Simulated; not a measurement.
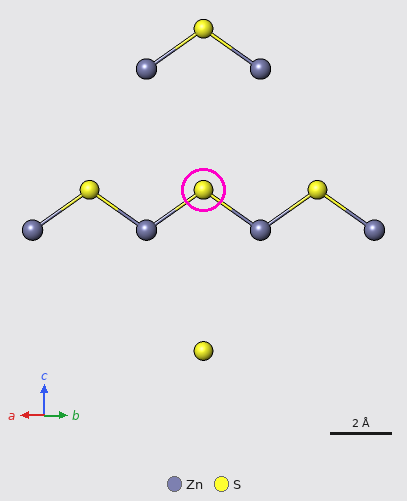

Perfect ZnS. A ball-and-stick model of the atoms within 6.0 Å of one point, in a slice 3.4 Å thick across the line of sight, seen along [110].

Method: DFT, PBEsol, PAW, plane waves. (plane-wave cutoff 420 eV; k-point mesh 1 × 1 × 1; mesh shifted by (0.25, 0.25, 0.25); collinear spin) Fermi-Dirac smearing of 0.01 eV. A uniform background neutralises the charged cell. The axes drawn are those of the host's conventional cell.

A sulfur atom is replaced by zinc at the ringed place, in charge state −1. The supercell has 64 sites, and the atoms are relaxed at the host's cell.

### Predict the relaxed surroundings of the defect.

In the host the S atom has 4 Zn at 2.32 Å; the Zn atom ends with 4 Zn at 2.30 to 2.42 Å. Of the host's atoms, a zinc atom moves furthest from its site, by 0.72 Å. The Zn atom itself moves about 0.32 Å from where it was put, the exact value depending on how a shift of the host is counted. The cell's net moment is 1.00 μB.

The relaxed defect, seen from the same direction:

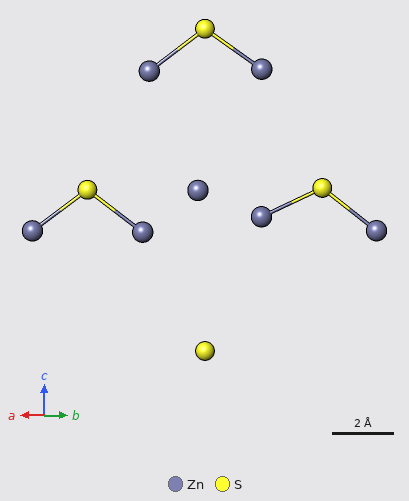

Limits of the set-up: the cell is charged, on a uniform background, and energies carry no finite-size correction.

Cost: the PBEsol relaxation behind this (64 atoms in its input) took 14 s of wall time on one NVIDIA GB200 GPU, with 8 threads of Arm Neoverse V2. Launch command: `dft run in.yaml --threads 8 --pin off --max-ram 118750MiB --runs-dir r --events-out ev --progress --plain --backend cuda --devices 0, --max-vram 170GiB`. The machine was shared, so the time is rough. The program was a development build.
